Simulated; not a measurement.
# GW calculation of NaH

NaH (F-43m, 2 atoms in the cell), computed with G0W0 on PBE, plane waves, PAW, no spin polarisation.

The structure was built on a prototype by a generator. The geometry comes from this level: r2SCAN. It belongs to a series of runs on one base structure; here: k mesh. Figures and captions count atoms from 1; the log counts them from 0 in places.

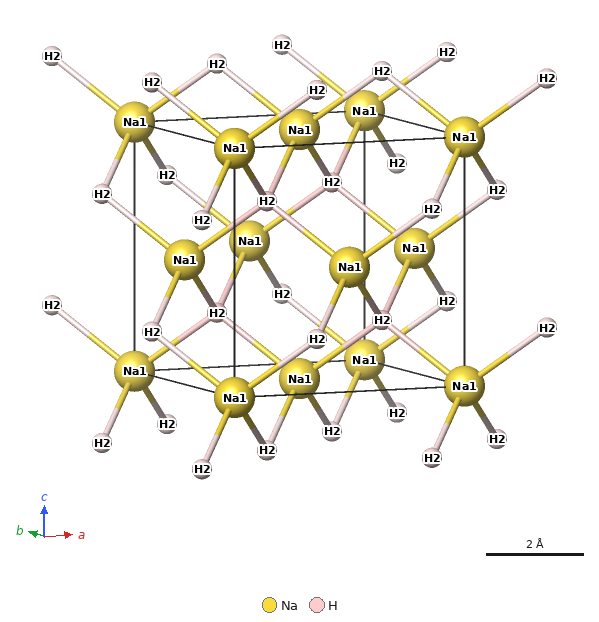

**Figure 1.** The input geometry (ball-and-stick view of the cell 4 times as large as that of the calculation, set on its symmetry axes, seen slightly off an axis; neighbours outside the cell are drawn fainter; atoms are numbered from 1 in the order of the input). An atom can appear more than once, as a periodic image.

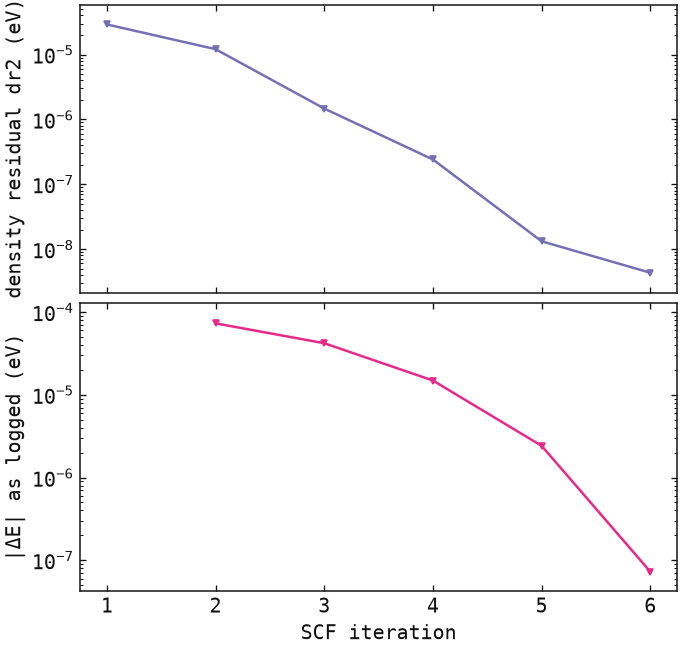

**Figure 2.** Convergence of the self-consistent field: density residual dr2 and size of the energy change against the SCF iteration. The residual falls at every step.

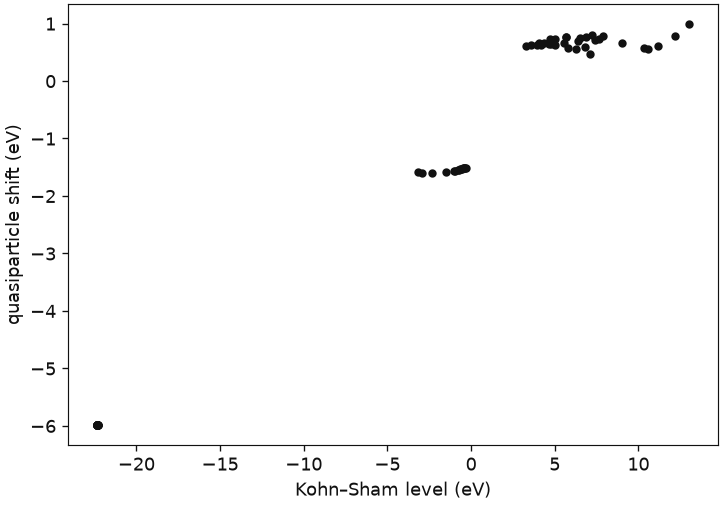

**Figure 3.** Quasiparticle corrections (linearised) against the Kohn–Sham levels, for the bands and k-points computed. On this mesh the gap goes from 3.61 to 5.67 eV.

The input that produced these results follows, with the program's output.

Input file:
```yaml
crystal:
  lattice:
    - [0.0, 2.5969210594, 2.5969210594]
    - [2.5969210594, 0.0, 2.5969210594]
    - [2.5969210594, 2.5969210594, 0.0]
  atoms:
    - { symbol: Na, position: [0.0, 0.0, 0.0] }
    - { symbol: H, position: [0.25, 0.25, 0.25] }
kpoints:
  mp_grid: { grid: [8, 8, 8] }
hamiltonian:
  xc: pbe
scf:
  occupations: { method: fixed }
gw:
  n_empty_bands: 56
  ecut_chi: 80
  qp_bands: [v2, c2]
  qp_kpoints: band_edges
  screening: { model: contour_deformation }
```

Output:
```
Engine: dft, x86_64-unknown-linux-gnu
Pseudopotentials: kind: paw
Pseudopotential: Na, paw, valence charge 9, recommended cutoff 420 eV (normal), Na.paw
Pseudopotential: H, paw, valence charge 1, recommended cutoff 420 eV (normal), H.paw
Functional definition: PBE
  parameter kappa = 0.804
  parameter beta = 0.06672455060314922
  exchange = pbe_x(kappa = kappa, mu = beta*pi^2/3)
  correlation = pbe_c(beta = beta)
Crystal: 2 atoms, lattice volume = 35.027 Å³
Basis set: ecut = 420 eV, 701 PW (Γ)
Bands: 9, of which v1, the nominal top of the filled ones, is band 5 counted from 1 (4 counted from 0)
Symmetry: 24 space group operations
Space group: F-43m (ITA 216), of the structure as read, at distance tolerance 3.3e-5 Å
k-points: 29 of 512 (time reversal used)
Non-local potential: Na, projectors of the file, l = 0: 3, l = 1: 2, l = 2: 1
Non-local potential: H, projectors of the file, l = 0: 2, l = 1: 1
PAW form: soft (Blöchl's): semilocal exchange-correlation on the pseudo side does not see the compensation charge
PAW one-centre angular grid: Na, 110 points (default); XC on 64 Gauss nodes
PAW one-centre angular grid: H, 110 points (default); XC on 64 Gauss nodes
Initial density: superposition of atomic densities (neutral atoms: chi_scale 0, normalization atom), corrected by the library's trained network
Initial wavefunctions: pseudopotential atomic-orbital guess
Functional: x = pbe(κ = 0.804, μ = 0.2195149727645171), c = pbe(β = 0.06672455060314922)
SCF iter   1: F=—  HF=-1502.583305 eV  |F-HF|=—  |Δ(HF+E_count)|=         —  Δρ=4.32e-4  dr2=2.91e-5  ethr=1.77e-3  ⟨swp⟩=4.2  Hψ=1486  notcnv=0  defer=49
preconditioner: auto → none  [insulator: Δε(μ)=3.621 eV  Ē_g=10.005 eV  n_scr=8 (ndim 8)  ℏωp=8.9 eV  f_vac=0.089  ε∞_Penn≈1.8]
SCF iter   2: F=—  HF=-1502.583232 eV  |F-HF|=—  |Δ(HF+E_count)|=   7.32e-5  Δρ=2.47e-4  dr2=1.21e-5  ethr=2.91e-7  ⟨swp⟩=2.8  Hψ=722  notcnv=0  defer=54
SCF iter   3: F=—  HF=-1502.583274 eV  |F-HF|=—  |Δ(HF+E_count)|=   4.21e-5  Δρ=1.00e-4  dr2=1.47e-6  ethr=1.21e-7  ⟨swp⟩=2.0  Hψ=434  notcnv=0  defer=54
SCF iter   4: F=—  HF=-1502.583289 eV  |F-HF|=—  |Δ(HF+E_count)|=   1.49e-5  Δρ=3.72e-5  dr2=2.41e-7  ethr=1.47e-8  ⟨swp⟩=2.0  Hψ=296  notcnv=0  defer=54
iter 5 did not close the SCF: its close was put off for the readings that it lacked (scf_convergence_deferred on its scf_iter line)
SCF iter   5: F=-1502.583292 eV  HF=-1502.583292 eV  |F-HF|=5.79e-8  |Δ(HF+E_count)|=   2.42e-6  Δρ=1.08e-5  dr2=1.32e-8  ethr=2.41e-9  ⟨swp⟩=2.0  Hψ=290  notcnv=0  defer=58
SCF iter   6: F=-1502.583292 eV  HF=-1502.583292 eV  |F-HF|=1.09e-9  |Δ(HF+E_count)|=   7.28e-8  Δρ=5.14e-6  dr2=4.32e-9  ethr=1.32e-10  ⟨swp⟩=4.5  Hψ=1277  notcnv=0
SCF 1 converged in 6 iterations: F = -1502.583292 eV  dr2 = 4.32e-9
  greatest PAW one-centre occupation: 0.999 electrons in one spin orbital (limit 2), on the Na atom at site 0 (counted from 0), in its partial waves of l = 0
NSCF: frozen V_eff on 29 k-points, pencils in batches of 32, up to order 36
the band table was solved once the SCF had ended and its energy, with any forces and stress, was formed, with the checks that follow a solve (1855 applications of the Hamiltonian). They found nothing against the state; the energy, forces and stress were not computed again (output.eigenvalues in the input reference)
NSCF: frozen V_eff on 29 k-points, pencils in batches of 32, up to order 264
G₀W₀ screening: q 1/29
G₀W₀ screening: q 1/29 (q-point 23)
G₀W₀ screening: q 3/29 (q-point 26)
G₀W₀ screening: q 3/29 (q-point 7)
G₀W₀ screening: q 5/29 (q-point 8)
G₀W₀ screening: q 5/29 (q-point 9)
G₀W₀ screening: q 7/29 (q-point 10)
G₀W₀ screening: q 7/29 (q-point 11)
G₀W₀ screening: q 9/29 (q-point 14)
G₀W₀ screening: q 9/29 (q-point 15)
G₀W₀ screening: q 11/29 (q-point 16)
G₀W₀ screening: q 11/29 (q-point 19)
G₀W₀ screening: q 13/29 (q-point 22)
G₀W₀ screening: q 13/29 (q-point 24)
G₀W₀ screening: q 15/29 (q-point 25)
G₀W₀ screening: q 15/29 (q-point 27)
G₀W₀ screening: q 17/29 (q-point 12)
G₀W₀ screening: q 17/29
G₀W₀ screening: q 19/29 (q-point 20)
G₀W₀ screening: q 19/29 (q-point 28)
G₀W₀ screening: q 21/29 (q-point 2)
G₀W₀ screening: q 21/29 (q-point 3)
G₀W₀ screening: q 23/29 (q-point 4)
G₀W₀ screening: q 23/29 (q-point 6)
G₀W₀ screening: q 25/29 (q-point 13)
G₀W₀ screening: q 25/29 (q-point 18)
G₀W₀ screening: q 27/29 (q-point 29)
G₀W₀ screening: q 27/29 (q-point 5)
G₀W₀ screening: q 29/29 (q-point 21)
G₀W₀ self-energy: k 1/16
G₀W₀ self-energy: k 2/16
G₀W₀ self-energy: k 3/16
G₀W₀ self-energy: k 4/16
G₀W₀ self-energy: k 5/16
G₀W₀ self-energy: k 6/16
G₀W₀ self-energy: k 7/16
G₀W₀ self-energy: k 8/16
G₀W₀ self-energy: k 9/16
G₀W₀ self-energy: k 10/16
G₀W₀ self-energy: k 11/16
G₀W₀ self-energy: k 12/16
G₀W₀ self-energy: k 13/16
G₀W₀ self-energy: k 14/16
G₀W₀ self-energy: k 15/16
G₀W₀ self-energy: k 16/16
SCF converged after 6 iterations
Free energy (F): -1502.583292 eV
Harris-Foulkes:  -1502.583292 eV  (|F-HF|=1.09e-9)
Internal energy: -1502.583292 eV  (E = F + TS)
E sigma→0 (E₀):  -1502.583292 eV
Fermi energy:    -0.327856 eV
--- Per-component energies (eV) ---
  E_band       = -237.240313
  E_kinetic    = 134.076362
  E_local      = -1415.084823  (includes V_loc(G=0)·N_el)
  E_nonlocal   = 116.601887
  E_hartree    = 514.611436
  E_xc         = -48.047002
  E_vxc        = -61.773255  (∫ρ·V_xc dr)
  E_paw        = -263.567481  (= ΣΔE_a)
  E_vpaw       = -40.280373  (= ΣTr[D̂ρ^β])
  E_aug_tail   = -0.001220  (compensation charges beyond the density's cutoff)
  E_ewald      = -541.172451
  E_smearing   = -0.000000  (= −TS)
  E_closure    = 0.000000  (closes the sum)
  Σ components = -1502.583292   (vs F -1502.583292, Δ=0.00e0)
--- Band table (eV; the first three rows and the last of 29) ---
  k-point 0: bands = ["-50.4200", "-22.3214", "-22.3214", "-22.3214", "-3.1599", "7.8959", "13.0104", "13.0104", "13.0104"]
  k-point 1: bands = ["-50.4196", "-22.3285", "-22.3224", "-22.3224", "-2.9428", "7.2233", "12.2112", "12.7554", "12.7554"]
  k-point 2: bands = ["-50.4187", "-22.3453", "-22.3246", "-22.3246", "-2.3335", "5.6684", "11.1597", "12.4093", "12.4093"]
  k-point 28: bands = ["-50.4166", "-22.3550", "-22.3501", "-22.3383", "-0.3279", "5.5627", "5.7677", "6.9675", "13.7848"]
--- G₀W₀: contour deformation, 6 samples at zero and on the imaginary axis and 8 off it, 512 q-points, 56 empty bands' worth ---
  eigenvalues of the whole cell's RPA ε∞ on this k-mesh (on a slab, of 1 + 4πα/V) = 2.5035, 2.5035, 2.5035; static W/v taken at q = 0 is 0.399444
  bands read: the sum over 61 bands ends inside a degenerate multiplet in 4 slots, whose members it reads at an even weight; the widest, k=0: bands 60 to 62 (counted from 1) at 2/3 each
  gw.qp_kpoints: band_edges: 16 of 29 stored k-points solved, in 1 pass; an edge of the gap read off the rows below is read off those points alone
    valence top: of the k-points left out ik 24 came nearest to being solved in a further pass, in band 5 (counted from 1, as in the quasiparticle table): it holds the edge there only if its correction is more favourable than any solved in that band by at least 0.533 eV; those differ by 0.056 eV
    conduction bottom: of the k-points left out ik 9 came nearest to being solved in a further pass, in band 6 (counted from 1, as in the quasiparticle table): it holds the edge there only if its correction is more favourable than any solved in that band by at least 0.553 eV; those differ by 0.172 eV
  `?` marks the rows in doubt; gw_qp.tsv's column doubts and the gw_qp event give each row's grounds
    ik  band        ε_KS         Σx   Σc(E_QP)       V_xc       Z   E_QP_lin       E_QP  E_QP is
     0     4    -22.3214   -45.2178     8.3981   -32.2047  0.7585   -28.3050   -26.9365  root ?
     0     5     -3.1599   -13.4199     3.3514    -8.6260  0.6705    -4.7418    -4.6023  root ?
     0     6      7.8959    -4.3164    -3.8959    -8.9646  0.6961     8.6754     8.6483  root
     0     7     13.0104    -1.8541    -4.0598    -6.8562  0.8428    13.9964    13.9525  root
     1     4    -22.3224   -45.2145     8.3981   -32.2018  0.7585   -28.3056   -26.9369  root ?
     1     5     -2.9428   -13.4231     3.2286    -8.7326  0.6795    -4.5356    -4.4047  root ?
     1     6      7.2233    -4.0953    -3.6421    -8.5198  0.7286     8.0316     8.0057  root
     1     7     12.2112    -2.4775    -4.1449    -7.4185  0.7988    13.0002    13.0074  root
     2     4    -22.3246   -45.2063     8.3980   -32.1947  0.7585   -28.3069   -26.9382  root ?
     2     5     -2.3335   -13.4722     2.9149    -9.0637  0.7005    -3.9347    -3.8271  root ?
     2     6      5.6684    -3.8144    -3.1929    -7.7648  0.7743     6.4402     6.4258  root
     2     7     11.1597    -2.8603    -4.2455    -7.7512  0.7607    11.7637    11.8050  root
     3     4    -22.3268   -45.1980     8.3980   -32.1876  0.7585   -28.3082   -26.9392  root ?
     3     5     -1.5101   -13.7430     2.5869    -9.6576  0.7200    -3.0897    -3.0087  root
     3     6      4.0557    -3.4920    -2.8638    -7.0116  0.8032     4.7191     4.7114  root
     3     7     10.5439    -3.0072    -4.3139    -7.8801  0.7051    11.1076    11.1029  root
     4     4    -22.3277   -45.1945     8.3980   -32.1846  0.7585   -28.3087   -26.9397  root ?
     4     5     -1.0326   -14.1561     2.4909   -10.1710  0.7262    -2.5991    -2.5267  root
     4     6      3.2855    -3.0814    -2.7796    -6.4716  0.8160     3.9020     3.8961  root
     4     7     10.3511    -3.0535    -4.3090    -7.9218  0.6957    10.9176    10.9104  root
     8     4    -22.3292   -45.1887     8.3979   -32.1795  0.7585   -28.3096   -26.9406  root ?
     8     5     -0.9749   -14.1239     2.4579   -10.1775  0.7276    -2.5340    -2.4634  root
     8     6      3.5948    -3.1019    -2.8240    -6.5472  0.8128     4.2225     4.2161  root
     8     7      9.0228    -2.7469    -3.8945    -7.2914  0.7207     9.6826     9.6728  root
    14     4    -22.3328   -45.1747     8.3975   -32.1670  0.7584   -28.3119   -26.9430  root ?
    14     5     -0.7949   -14.1310     2.3851   -10.2697  0.7310    -2.3371    -2.2710  root
    14     6      4.3665    -3.0947    -2.9411    -6.6877  0.8045     5.0263     5.0184  root
    14     7      7.4091    -2.5834    -3.4990    -6.7753  0.7623     8.1208     8.1020  root
    15     4    -22.3309   -45.1821     8.3978   -32.1737  0.7585   -28.3106   -26.9417  root ?
    15     5     -0.6843   -14.2589     2.3720   -10.4143  0.7318    -2.2209    -2.1569  root
    15     6      4.1992    -2.9527    -2.9333    -6.5128  0.8074     4.8331     4.8259  root
    15     7      6.8862    -2.7189    -3.3970    -6.8617  0.7768     7.6492     7.6318  root
    18     4    -22.3364   -45.1607     8.3971   -32.1545  0.7584   -28.3141   -26.9454  root ?
    18     5     -0.5429   -14.2941     2.3244   -10.5050  0.7342    -2.0688    -2.0076  root
    18     6      4.8509    -2.9493    -2.9950    -6.6544  0.8046     5.5706     5.5611  root
    18     7      6.8238    -2.2479    -3.4383    -6.2606  0.7670     7.4089     7.3981  root
    19     4    -22.3345   -45.1681     8.3973   -32.1612  0.7584   -28.3129   -26.9441  root ?
    19     5     -0.4076   -14.4600     2.3109   -10.6914  0.7348    -1.9242    -1.8653  root
    19     6      5.0142    -2.5608    -3.0567    -6.2325  0.8004     5.6371     5.6292  root
    19     7      5.6823    -2.8156    -3.2078    -6.7697  0.7981     6.4411     6.4285  root
    20     4    -22.3379   -45.1549     8.3970   -32.1494  0.7583   -28.3150   -26.9464  root ?
    20     5     -0.4096   -14.4401     2.3083   -10.6708  0.7353    -1.9296    -1.8705  root
    20     6      4.7127    -2.7513    -2.9709    -6.4452  0.8116     5.4450     5.4357  root
    20     7      7.1281    -1.9140    -3.5677    -5.9426  0.7462     7.5961     7.5889  root
    23     4    -22.3315   -45.1800     8.3977   -32.1718  0.7585   -28.3111   -26.9420  root ?
    23     5     -0.7144   -14.2718     2.3887   -10.4067  0.7311    -2.2558    -2.1908  root
    23     6      3.9448    -2.9325    -2.8968    -6.4550  0.8109     4.5775     4.5706  root
    23     7      7.6470    -2.6751    -3.5586    -6.9398  0.7531     8.3746     8.3529  root
    25     4    -22.3356   -45.1636     8.3972   -32.1571  0.7584   -28.3138   -26.9449  root ?
    25     5     -0.4669   -14.3953     2.3185   -10.6167  0.7344    -1.9868    -1.9270  root
    25     6      4.7783    -2.7604    -3.0276    -6.4294  0.8029     5.4280     5.4198  root
    25     7      6.4087    -2.5392    -3.3110    -6.5345  0.7842     7.1062     7.0929  root
    26     4    -22.3333   -45.1726     8.3975   -32.1651  0.7584   -28.3123   -26.9434  root ?
    26     5     -0.5901   -14.2886     2.3408   -10.4822  0.7332    -2.1176    -2.0557  root
    26     6      4.6308    -2.9281    -2.9999    -6.5577  0.8017     5.2683     5.2605  root
    26     7      6.5043    -2.6103    -3.3201    -6.6626  0.7861     7.2517     7.2365  root
    27     4    -22.3381   -45.1538     8.3968   -32.1484  0.7584   -28.3153   -26.9466  root ?
    27     5     -0.3694   -14.4723     2.2992   -10.7170  0.7355    -1.8837    -1.8255  root
    27     6      5.0238    -2.6749    -3.0245    -6.4129  0.8075     5.7471     5.7374  root
    27     7      6.2822    -2.3172    -3.3624    -6.2318  0.7742     6.8436     6.8344  root
    28     4    -22.3383   -45.1526     8.3967   -32.1474  0.7584   -28.3156   -26.9469  root ?
    28     5     -0.3279   -14.5100     2.2909   -10.7681  0.7356    -1.8360    -1.7787  root
    28     6      5.5627    -2.3774    -3.1053    -6.1302  0.7978     6.2194     6.2102  root
    28     7      5.7677    -2.4309    -3.2605    -6.2576  0.7853     6.3422     6.3340  root
```

Key numbers:

- outcome: converged
- space group (tolerance 0.01 Å): F-43m (216)
- electrons treated: 10
- free energy: −1502.5833 eV
- Fermi energy: −0.328 eV
- gap on the k-point mesh: 3.61 eV
- quasiparticle gap on the mesh: 5.67 eV
- hardware: 1 × NVIDIA H100 80GB HBM3, 2 threads of AMD EPYC (Zen 3), 1656 GiB of memory available, shared host
- wall time: 36 s (CPU time 40 s)
- peak memory: 1.1 GiB

The GW levels are not extrapolated in basis or mesh.
